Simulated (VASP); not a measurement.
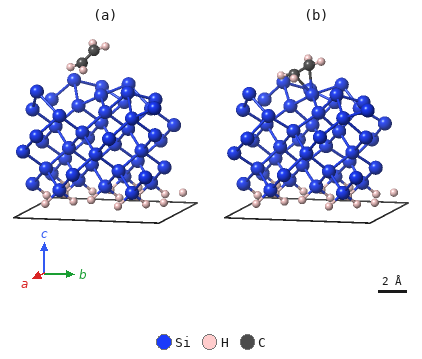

The structure of a slab of composition Si$_{24}$H$_{10}$C before (left) and after (right) a relaxation, at one scale.

The picture is a ball-and-stick view of the cell of the calculation, outlined in the plane, without the vacuum (origin shifted), seen slightly off an axis.

The run lets the atoms move in a fixed cell. 24 atoms are held fixed.

Level of theory: Kohn-Sham DFT of a periodic cell, PBE with D3(BJ), VASP PAW PBE potentials, recommended (VASP).

The input:
```
SYSTEM = Si24H10C
  PREC = Accurate
  ENCUT = 400
  EDIFF = 1E-6
  ISMEAR = 0
  SIGMA = 0.05
  LREAL = Auto
  LASPH = .TRUE.
  NELM = 60
  ALGO = Fast
  ISIF = 2
  LWAVE = .FALSE.
  LCHARG = .FALSE.
  GGA = PE
  IVDW = 12
  IBRION = 2
  NSW = 120
  EDIFFG = -0.03
  ISYM = 0
  LUSENCCL = .FALSE.
```

Run as
```bash
cat potpaw_PBE.64/Si/POTCAR potpaw_PBE.64/H/POTCAR potpaw_PBE.64/C/POTCAR > POTCAR
mpirun -np 1 vasp_gam > vasp.out
```

> Describe what moved and what it gained.

The energy falls by 2.396 eV per cell of the calculation in 106 geometry steps. The largest force component goes from 1.1 to 0.33 eV/Å. The largest moves, 1.21 Å, are those of H atoms. Largest moves by element: H 1.21 Å, C 1.16 Å, Si 0.30 Å. The cell stays as it was. Among the contacts that change: C–Si 3.386 → 2.185 Å, C–Si 2.936 → 2.187 Å, Si–Si 2.605 → 2.378 Å, Si–Si 2.605 → 2.406 Å. New near contacts form: C–Si (2.94 → 2.19 Å), C–Si (3.39 → 2.19 Å). Bond angles that change, for instance: Si–Si–Si 96.5° → 108.0°, Si–Si–Si 109.5° → 99.1°, Si–Si–Si 96.5° → 106.7°. It ran on 1 × NVIDIA H100 80GB with 1 thread of AMD EPYC 7R13 Processor (Zen 3), on a shared host.

Cost: the PBE+D3(BJ) relaxation behind this (70 atoms in its input) took 58 min (wall time) on one NVIDIA H100 GPU, with one MPI rank of AMD EPYC 7R13 (Zen 3). The machine and GPU were shared with other jobs.
